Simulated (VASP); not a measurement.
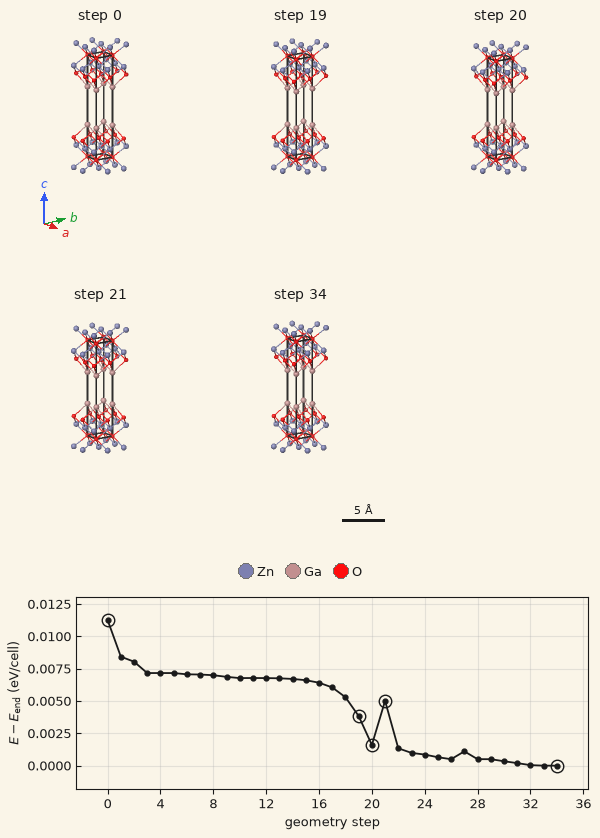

Frames of a relaxation of crystalline Zn2Ga2O3 (a generated structure, set up in P-3m1), marked on the history of the run. Style: ball-and-stick. Shown: the cell of the calculation, slightly off an axis.

The run lets cell and atoms move.

Method: VASP 6.6.1, Kohn-Sham DFT of a periodic cell, PBE, VASP PAW PBE potentials, recommended.

Input
```
SYSTEM = Zn2Ga2O3
ALGO     = Normal         ! electronic algorithm
EDIFF    = 1E-6           ! SCF threshold, eV
EDIFFG   = -0.01          ! ionic threshold
ENCUT    = 520            ! plane-wave cutoff, eV
GGA      = PE             ! functional
IBRION   = 2              ! ionic algorithm
ISIF     = 3              ! what is computed and relaxed
ISMEAR   = 0              ! smearing method
KPAR     = 4            
LASPH    = .True.         ! aspherical terms in the spheres
LCHARG   = .False.        ! write CHGCAR
LREAL    = .False.        ! projectors in reciprocal space
LWAVE    = .False.        ! write WAVECAR
NELM     = 120            ! most SCF steps
NSW      = 90             ! ionic steps
PREC     = Accurate       ! precision mode
SIGMA    = 0.03           ! smearing width, eV
```

Command:
```bash
cat potpaw_PBE.64/Zn/POTCAR potpaw_PBE.64/Ga_d/POTCAR potpaw_PBE.64/O/POTCAR > POTCAR
mpirun -np 4 vasp_std > vasp.out
```

Q: Describe the path.

A: The energy falls by 11.3 meV per cell of the calculation in 34 geometry steps. The largest force component goes from 0.08 to 0.0097 eV/Å. The pressure goes from 0.12 to −0.08 GPa. The largest moves relative to the cell, 0.21 Å, are those of Ga atoms. Largest moves by element: Ga 0.21 Å, O 0.14 Å, Zn 0.07 Å. The volume changes by −5.3 %, with a = b 3.081 → 3.068 Å (−0.4 %), c 12.519 → 11.960 Å (−4.5 %). The space group stays P-3m1 (No. 164). From step 0 to 19: Ga atoms move most (0.08 Å), volume −1.9 %, energy −7.4 meV per cell of the calculation. From step 19 to 20: Ga atoms move most (0.06 Å), volume −1.6 %, energy −2.2 meV per cell of the calculation. From step 20 to 21: Ga atoms move most (0.12 Å), volume −3.4 %, energy +3.4 meV per cell of the calculation. From step 21 to 34: Ga atoms move most (0.05 Å), volume +1.6 %, energy −5.0 meV per cell of the calculation.

```csv
step,"E − E(0), meV/atom","largest force component, eV/Å","pressure, GPa","volume, Å³/atom"
0,0.00,0.0804,0.12,14.700
1,-0.40,0.0498,-0.16,14.723
2,-0.46,0.0671,-0.32,14.735
3,-0.59,0.0307,0.02,14.675
4,-0.59,0.0276,0.06,14.669
5,-0.59,0.0288,0.05,14.671
6,-0.60,0.0125,-0.01,14.678
7,-0.60,0.0173,-0.02,14.681
8,-0.61,0.0176,-0.02,14.678
9,-0.63,0.0192,0.01,14.668
10,-0.64,0.0600,0.02,14.648
11,-0.64,0.0466,-0.06,14.654
13,-0.64,0.0537,-0.02,14.650
14,-0.65,0.0530,-0.05,14.646
15,-0.66,0.0520,-0.02,14.639
16,-0.69,0.0499,-0.01,14.624
18,-0.85,0.0361,-0.05,14.535
19,-1.06,0.0280,-0.04,14.416
20,-1.38,0.0362,0.01,14.179
21,-0.89,0.0723,0.38,13.703
23,-1.47,0.0387,0.21,14.022
24,-1.49,0.0327,0.13,14.014
25,-1.52,0.0300,0.10,13.997
26,-1.54,0.0298,-0.11,13.964
28,-1.54,0.0306,-0.11,13.956
29,-1.54,0.0301,-0.11,13.960
30,-1.56,0.0223,-0.05,13.951
31,-1.58,0.0165,-0.01,13.939
33,-1.61,0.0103,-0.04,13.923
34,-1.61,0.0097,-0.08,13.925
```

Limits of the set-up: without a dispersion correction the spacing of layers or molecules that only dispersion holds together is unreliable.

The PBE cell relaxation behind this (7 atoms in its input) took 13 min of wall time on 4 MPI ranks of Intel Xeon Platinum 8488C (Sapphire Rapids). The host was shared, so the time is rough.
